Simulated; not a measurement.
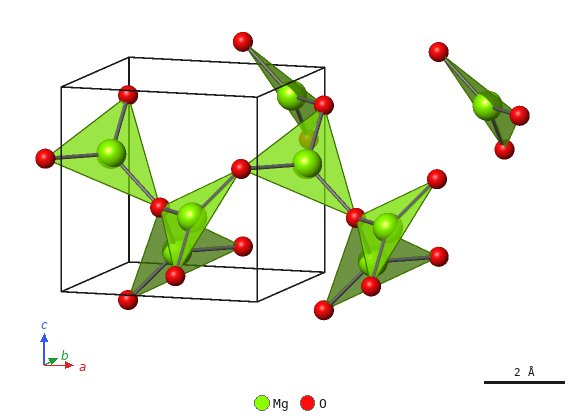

A crystal of MgO (a generated structure, set up in P4_132) (coarse preliminary run), before the relaxation. The picture is a polyhedral view of the cell of the calculation, repeated 2 × 1 × 1 with one cell outlined, seen slightly off an axis.

Level of theory: DFT PBE, scalar-relativistic, plane waves, PAW.

Input file:
```yaml
crystal:
  lattice:
    - [5.21580064, 0.0, 0.0]
    - [0.0, 5.21580064, 0.0]
    - [0.0, 0.0, 5.21580064]
  atoms:
    - { symbol: Mg, position: [0.875, 0.875, 0.875] }
    - { symbol: Mg, position: [0.625, 0.125, 0.375] }
    - { symbol: Mg, position: [0.125, 0.375, 0.625] }
    - { symbol: Mg, position: [0.375, 0.625, 0.125] }
    - { symbol: O, position: [0.375, 0.375, 0.375] }
    - { symbol: O, position: [0.125, 0.625, 0.875] }
    - { symbol: O, position: [0.625, 0.875, 0.125] }
    - { symbol: O, position: [0.875, 0.125, 0.625] }
basis:
  ecutwfc: 420
kpoints:
  mp_grid: { grid: [4, 4, 4] }
hamiltonian:
  xc: pbe
scf:
  occupations: { method: gaussian, width: 0.1 }
  lower_state_search: "off"
output:
  forces: true
  stress: true
  eigenvalues: true
relax:
  adjacent_minimum: "off"
  f_tol: 0.04
  max_steps: 70
  cell: { stress_tol: 0.4 }
```

Command:
```bash
dft run input.yaml --threads 1 --pin off --max-ram 2560MiB --backend cpu --events-out ev --progress --plain --runs-dir out
```

Question: Predict the outcome.

Answer: Over 4 accepted moves (6 points after the start) the energy falls by 0.353 eV per cell of the calculation. All forces vanish by symmetry, so only the cell relaxes. The pressure goes from 8.22 to 0.05 GPa. The SCF was repeated twice at an unchanged geometry on a basis and grid sized afresh for the cell, which shifted the energy by 47.0 meV per cell of the calculation at most. No atom moves by more than 0.005 Å relative to the cell. Cell: a = b = c 5.216 → 5.392 Å (+3.4 %). Volume +10.5 %. Near-neighbour distances that change, for instance: Mg1–O6 1.844 → 1.906 Å. The space group stays P4_132 (No. 213).

Final geometry:

```
CELL_PARAMETERS angstrom
5.39203 0.00000 0.00000
0.00000 5.39203 0.00000
0.00000 0.00000 5.39203
ATOMIC_POSITIONS crystal
Mg 0.87500 0.87500 0.87500
Mg 0.62500 0.12500 0.37500
Mg 0.12500 0.37500 0.62500
Mg 0.37500 0.62500 0.12500
O 0.37500 0.37500 0.37500
O 0.12500 0.62500 0.87500
O 0.62500 0.87500 0.12500
O 0.87500 0.12500 0.62500
```

The end point in the same view:

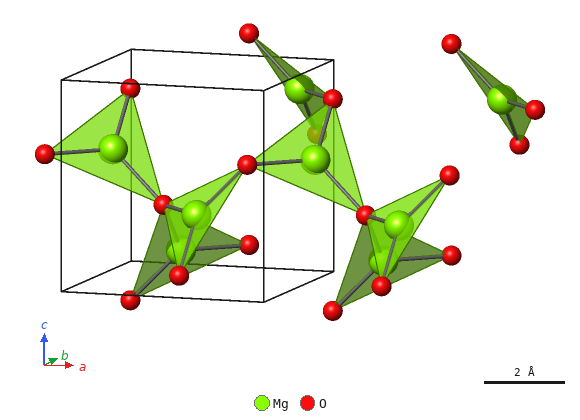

The PBE cell relaxation behind this (8 atoms in its input) took 32 s of wall time on one thread of Intel Xeon Platinum 8259CL (Skylake/Cascade Lake), with a peak memory of 0.42 GiB. The host was shared, so the time is rough. The program was a development build.
